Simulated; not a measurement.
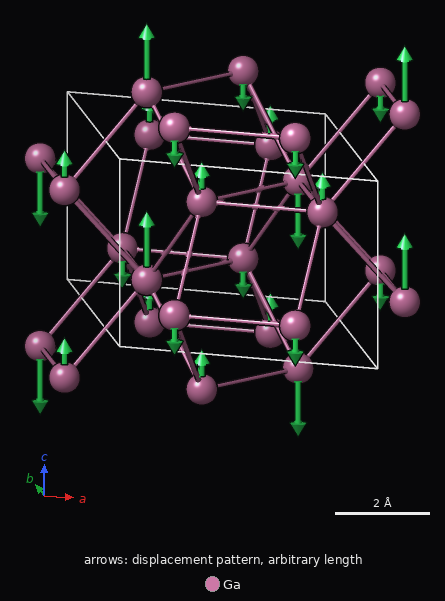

Lattice vibrations of solid Ga (a generated structure), space group P6₃/mmc (No. 194), at the zone centre. The optical levels lie at 28i, 60 (×2), 66 (×2), 97, 125 (×2), 129 (×2), 136 (×2), 155, 166, 191 cm⁻¹. One mode is drawn. The green arrows are the displacements of the atoms (eigenvector over the root of the mass), of arbitrary overall length and sign. Style: ball-and-stick. Shown: the cell of the calculation, slightly off an axis.

Computed with DFT PBE, scalar-relativistic, plane waves, PAW. (plane-wave cutoff 420 eV; k-point mesh 6 × 6 × 10; occupations fermi dirac; smearing width 0.15 eV; no spin polarisation)

The frequencies depend somewhat on the k-mesh and the smearing.

Question: To which level does it belong?

Answer: The level at 66 cm⁻¹. This is the E₁g mode (doubly degenerate; one member of the set is drawn), optical level 3 of 10, counted from below (1 lower level is imaginary, so the structure is unstable), Raman-active by symmetry. All motion is along c; atoms of one kind move against one another, with no net shift of their sublattice.

Time and hardware: the PBE phonon run behind this took 7.4 min on one thread of Arm Neoverse V1, with a peak memory of 1.7 GiB. Launch command: `dft run input.yaml --threads 1 --pin off --max-ram 2560MiB --backend cpu --events-out ev --progress --plain --runs-dir out`. The host was shared, and the program was a development build.
